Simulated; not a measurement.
**Co: a changed input and its effect**

System: Co (Im-3m, 2 atoms in the cell).
Method of run 1: DFT, LDA (PW92), plane waves (420 eV) with PAW, scalar-relativistic, spin-polarised.

Text and figures count atoms from 1; the logs count them from 0 in places.

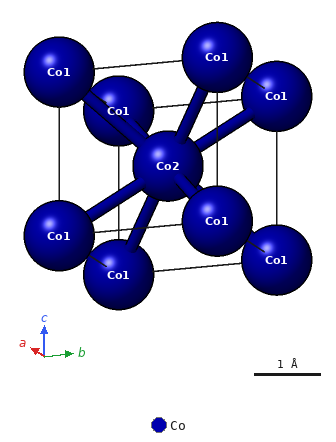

Fig. 1: The structure (ball-and-stick view of the cell of the calculation, seen at an oblique angle; atoms are numbered from 1 in the order of the input). Near neighbours in the crystal (not all of them lie inside the picture): Co has 8 Co at 2.24 Å.

### The input, run 1
```yaml
crystal:
  lattice:
    - [2.5877724966, 0.0, 0.0]
    - [0.0, 2.5877724966, 0.0]
    - [0.0, 0.0, 2.5877724966]
  atoms:
    - { symbol: Co, position: [0.0, 0.0, 0.0], spin: 1.655 }
    - { symbol: Co, position: [0.5, 0.5, 0.5], spin: 1.655 }
hamiltonian:
  xc: lda
  pseudopotentials:
    kind: paw
    paw:
      Co: "pseudopotentials/Co.paw"
basis:
  ecutwfc: 420
  fft_grid_basis: typed
kpoints:
  mp_grid: { grid: [13, 13, 13], shift: [0, 0, 0] }
magnetization:
  spin_polarized: true
scf:
  occupations: { method: fermi_dirac, width: 0.05 }
  lower_state_search: "off"
output:
  stress: true
```

Hardware: 2 threads of an x86-64 CPU, shared host.

### Output, shortened to warnings, some set-up lines, iterations and results (run 1)
```
Warning: [file] the record states the generating functional pbe (its physics header spells it `PBE`), which answers neither for hamiltonian.xc's functional nor for the lda family's — results may be inconsistent (PPs are generated against a specific XC)
Basis set: ecut = 420 eV, 341 PW (Γ)
Symmetry: 96 space group operations
k-points: 84 of 2197
Initial density: superposition of atomic densities (chi_scale 0.1, normalization cell)
[...]
SCF iter   1: F=—  HF=-10124.800256 eV  |F-HF|=—  |Δ(HF+E_count)|=         —  Δρ=6.88e-2 (↑3.42e-2 ↓6.88e-2)  dr2=7.72e-1  dr2_m=1.34e-1  M=2.934 μB ∫|m|=2.957 μB  β_m=0.30  …
SCF iter   2: F=—  HF=-10124.701487 eV  |F-HF|=—  |Δ(HF+E_count)|=   9.88e-2  Δρ=3.79e-2 (↑1.54e-2 ↓3.79e-2)  dr2=1.24e-1  dr2_m=8.38e-2  M=2.949 μB ∫|m|=2.987 μB  β_m=0.30  …
SCF iter   3: F=—  HF=-10124.691661 eV  |F-HF|=—  |Δ(HF+E_count)|=   9.83e-3  Δρ=1.90e-2 (↑1.86e-2 ↓1.90e-2)  dr2=5.18e-3  dr2_m=5.20e-2  M=2.957 μB ∫|m|=3.007 μB  β_m=1.00  …
SCF iter   4: F=—  HF=-10124.711493 eV  |F-HF|=—  |Δ(HF+E_count)|=   1.98e-2  Δρ=4.96e-3 (↑4.96e-3 ↓1.24e-3)  dr2=2.91e-3  dr2_m=7.40e-4  M=2.936 μB ∫|m|=3.018 μB  β_m=1.00  …
SCF iter   5: F=—  HF=-10124.723845 eV  |F-HF|=—  |Δ(HF+E_count)|=   1.24e-2  Δρ=3.74e-3 (↑3.74e-3 ↓8.43e-4)  dr2=1.56e-3  dr2_m=4.42e-4  M=2.945 μB ∫|m|=3.034 μB  β_m=1.00  …
[... 7 lines ...]
SCF iter  13: F=—  HF=-10124.740976 eV  |F-HF|=—  |Δ(HF+E_count)|=   5.46e-5  Δρ=5.22e-4 (↑5.22e-4 ↓3.36e-4)  dr2=6.25e-5  dr2_m=1.60e-6  M=3.017 μB ∫|m|=3.116 μB  β_m=0.57  …
SCF iter  14: F=—  HF=-10124.740962 eV  |F-HF|=—  |Δ(HF+E_count)|=   1.48e-5  Δρ=1.56e-4 (↑1.12e-4 ↓1.56e-4)  dr2=5.80e-6  dr2_m=1.87e-7  M=3.017 μB ∫|m|=3.116 μB  β_m=0.46  …
SCF iter  15: F=—  HF=-10124.740960 eV  |F-HF|=—  |Δ(HF+E_count)|=   1.37e-6  Δρ=3.89e-5 (↑2.08e-5 ↓3.89e-5)  dr2=1.95e-7  dr2_m=5.27e-8  M=3.017 μB ∫|m|=3.116 μB  β_m=0.73  …
SCF iter  16: F=-10124.740960 eV  HF=-10124.740960 eV  |F-HF|=4.24e-9  |Δ(HF+E_count)|=   1.63e-8  Δρ=5.03e-6 (↑3.50e-6 ↓5.03e-6)  dr2=4.16e-9  dr2_m=8.50e-10  M=3.017 μB …
SCF 1 converged in 16 iterations: F = -10124.740960 eV  dr2 = 4.16e-9
SCF converged after 16 iterations
Magnetization: 3.0174 μB (18.5087 up, 15.4913 down)
Absolute magnetization: 3.1162 μB (∫|ρ↑−ρ↓|, with the PAW one-centre terms)
Spin contamination: 0.0195 ħ² per cell (⟨S²⟩ above its minimum at these occupations)
Per-site moments (μB) at R_I (Å): [(1.5226246323493826, 0.9244441475239903), (1.5226246323493817, 0.9244441475239903)]
Free energy (F): -10124.740960 eV
Harris-Foulkes:  -10124.740960 eV  (|F-HF|=4.24e-9)
Internal energy: -10124.717645 eV  (E = F + TS)
E sigma→0 (E₀):  -10124.729303 eV
Entropy (-TS):   -0.023315 eV (-11.658 meV/atom)
Fermi energy:    24.176103 eV
--- Per-component energies (eV) ---
  E_band       = -314.806580
  E_kinetic    = 923.412597
  E_local      = -5021.023620  (includes V_loc(G=0)·N_el)
  E_nonlocal   = 923.254219
  E_hartree    = 2131.349537
  E_xc         = -320.698472
  E_vxc        = -416.426119  (∫ρ·V_xc dr)
  E_paw        = -2909.455681  (= ΣΔE_a)
  E_vpaw       = -986.728736  (= ΣTr[D̂ρ^β])
  E_aug_tail   = 0.000048  (compensation charges beyond the density's cutoff)
  E_ewald      = -5852.392774
  E_core_change = 0.836501  (= ΣΔE_core)
  E_smearing   = -0.023315  (= −TS)
  E_closure    = 0.000000  (closes the sum)
  Σ components = -10124.740960   (vs F -10124.740960, Δ=0.00e0)
--- Stress (GPa, compression-positive) ---
       62.556137       0.000000      -0.000000
        0.000000      62.556137       0.000000
        0.000000       0.000000      62.556137
  P = ⅓ Tr σ = 62.5561 GPa (625.561 kbar)
```

The input of run 2 differs as follows (lines with − go, lines with + come):
```diff
-    - [2.5877724966, 0.0, 0.0]
-    - [0.0, 2.5877724966, 0.0]
-    - [0.0, 0.0, 2.5877724966]
+    - [2.7705954749, 0.0, 0.0]
+    - [0.0, 2.7705954749, 0.0]
+    - [0.0, 0.0, 2.7705954749]
```

How does run 2 compare with run 1?

With the same functional and potentials, run 2 lies 246.1 meV per atom lower. The net moment of the cell goes from 3.02 to 3.35 μB. The pressure goes from 62.56 to −9.72 GPa. The volume per atom goes from 8.66 to 10.63 Å³. The SCF takes 15 iterations against 16. The plane waves at Γ go from 341 to 437.

### Output, shortened to warnings, some set-up lines, iterations and results (run 2)
```
Warning: [file] the record states the generating functional pbe (its physics header spells it `PBE`), which answers neither for hamiltonian.xc's functional nor for the lda family's — results may be inconsistent (PPs are generated against a specific XC)
Basis set: ecut = 420 eV, 437 PW (Γ)
Symmetry: 96 space group operations
k-points: 84 of 2197
Initial density: superposition of atomic densities (chi_scale 0.1, normalization cell)
[...]
SCF iter   1: F=—  HF=-10125.192545 eV  |F-HF|=—  |Δ(HF+E_count)|=         —  Δρ=7.65e-2 (↑1.51e-2 ↓7.65e-2)  dr2=4.64e-1  dr2_m=3.69e-1  M=3.273 μB ∫|m|=3.316 μB  β_m=1.00  …
SCF iter   2: F=—  HF=-10125.081563 eV  |F-HF|=—  |Δ(HF+E_count)|=   1.11e-1  Δρ=2.04e-2 (↑7.24e-3 ↓2.04e-2)  dr2=6.41e-2  dr2_m=1.25e-2  M=3.266 μB ∫|m|=3.386 μB  β_m=1.00  …
SCF iter   3: F=—  HF=-10125.119363 eV  |F-HF|=—  |Δ(HF+E_count)|=   3.78e-2  Δρ=6.16e-3 (↑4.20e-3 ↓6.16e-3)  dr2=5.20e-3  dr2_m=1.48e-3  M=3.274 μB ∫|m|=3.415 μB  β_m=1.00  …
SCF iter   4: F=—  HF=-10125.166390 eV  |F-HF|=—  |Δ(HF+E_count)|=   4.70e-2  Δρ=3.54e-3 (↑3.54e-3 ↓1.28e-3)  dr2=2.04e-3  dr2_m=3.07e-4  M=3.281 μB ∫|m|=3.432 μB  β_m=1.00  …
SCF iter   5: F=—  HF=-10125.197225 eV  |F-HF|=—  |Δ(HF+E_count)|=   3.08e-2  Δρ=3.08e-3 (↑3.08e-3 ↓6.44e-4)  dr2=8.97e-4  dr2_m=5.45e-4  M=3.295 μB ∫|m|=3.452 μB  β_m=1.00  …
[... 6 lines ...]
SCF iter  12: F=—  HF=-10125.233106 eV  |F-HF|=—  |Δ(HF+E_count)|=   3.48e-5  Δρ=3.46e-4 (↑3.46e-4 ↓3.33e-4)  dr2=5.12e-5  dr2_m=1.63e-7  M=3.352 μB ∫|m|=3.530 μB  β_m=0.56  …
SCF iter  13: F=—  HF=-10125.233096 eV  |F-HF|=—  |Δ(HF+E_count)|=   9.51e-6  Δρ=2.15e-4 (↑1.00e-4 ↓2.15e-4)  dr2=1.09e-5  dr2_m=7.10e-7  M=3.353 μB ∫|m|=3.530 μB  β_m=0.42  …
SCF iter  14: F=—  HF=-10125.233094 eV  |F-HF|=—  |Δ(HF+E_count)|=   2.00e-6  Δρ=7.70e-5 (↑3.46e-5 ↓7.70e-5)  dr2=1.31e-6  dr2_m=1.09e-7  M=3.353 μB ∫|m|=3.530 μB  β_m=0.71  …
SCF iter  15: F=-10125.233094 eV  HF=-10125.233094 eV  |F-HF|=3.49e-8  |Δ(HF+E_count)|=   2.43e-7  Δρ=1.24e-5 (↑5.79e-6 ↓1.24e-5)  dr2=3.61e-8  dr2_m=2.64e-9  M=3.353 μB …
SCF 1 converged in 15 iterations: F = -10125.233094 eV  dr2 = 3.61e-8
SCF converged after 15 iterations
Magnetization: 3.3528 μB (18.6764 up, 15.3236 down)
Absolute magnetization: 3.5308 μB (∫|ρ↑−ρ↓|, with the PAW one-centre terms)
Spin contamination: 0.0361 ħ² per cell (⟨S²⟩ above its minimum at these occupations)
Per-site moments (μB) at R_I (Å): [(1.7157558508829094, 0.9897550017603645), (1.7157558508829083, 0.9897550017603645)]
Free energy (F): -10125.233094 eV
Harris-Foulkes:  -10125.233094 eV  (|F-HF|=3.49e-8)
Internal energy: -10125.206058 eV  (E = F + TS)
E sigma→0 (E₀):  -10125.219576 eV
Entropy (-TS):   -0.027036 eV (-13.518 meV/atom)
Fermi energy:    19.006862 eV
--- Per-component energies (eV) ---
  E_band       = -479.471856
  E_kinetic    = 908.181016
  E_local      = -5614.549353  (includes V_loc(G=0)·N_el)
  E_nonlocal   = 919.385710
  E_hartree    = 2347.417548
  E_xc         = -315.392937
  E_vxc        = -409.448768  (∫ρ·V_xc dr)
  E_paw        = -2904.873068  (= ΣΔE_a)
  E_vpaw       = -977.894315  (= ΣTr[D̂ρ^β])
  E_aug_tail   = 0.000101  (compensation charges beyond the density's cutoff)
  E_ewald      = -5466.211577
  E_core_change = 0.836501  (= ΣΔE_core)
  E_smearing   = -0.027036  (= −TS)
  E_closure    = -0.000000  (closes the sum)
  Σ components = -10125.233094   (vs F -10125.233094, Δ=0.00e0)
--- Stress (GPa, compression-positive) ---
       -9.721583       0.000000      -0.000000
       -0.000000      -9.721583       0.000000
        0.000000       0.000000      -9.721583
  P = ⅓ Tr σ = -9.7216 GPa (-97.216 kbar)
```

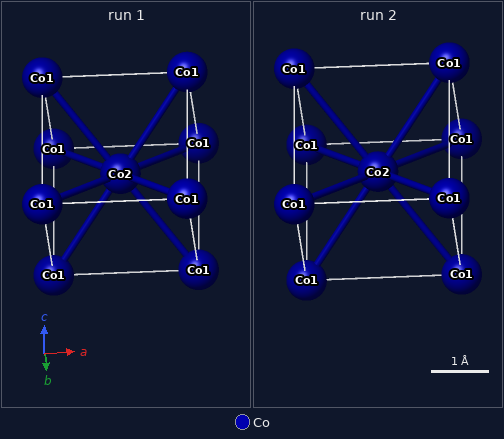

Fig. 2: The two input geometries at one scale (ball-and-stick view of the cell of the calculation, seen at an oblique angle). The atoms keep their places relative to the cell (all moves are under 0.005 Å). Cell: a = b = c 2.588 → 2.771 Å (+7.1 %). Volume +22.7 %. Among the contacts that change: Co1–Co2 2.241 → 2.399 Å.

### The two runs side by side

```tsv
quantity	run 1	run 2
outcome	converged	converged
free energy per atom (eV)	−5062.3705	−5062.6165
energy per atom, smearing taken to zero (eV)	−5062.3647	−5062.6098
net moment of the cell (μB)	3.02	3.35
absolute moment of the cell (μB)	3.12	3.53
pressure (GPa)	62.56	−9.72
volume per atom (Å³)	8.66	10.63
SCF iterations	16	15
irreducible k-points	84	84
plane waves at Γ	341	437
wall time (shared host)	5.4 s	5.4 s
```

For both runs: Warnings: the PAW datasets were made with another functional. For run 1: The cell is under a pressure of 63 GPa at this level, so it is not at its volume of zero pressure. For run 2: The cell is under a tension of 9.7 GPa at this level, so it is not at its volume of zero pressure.
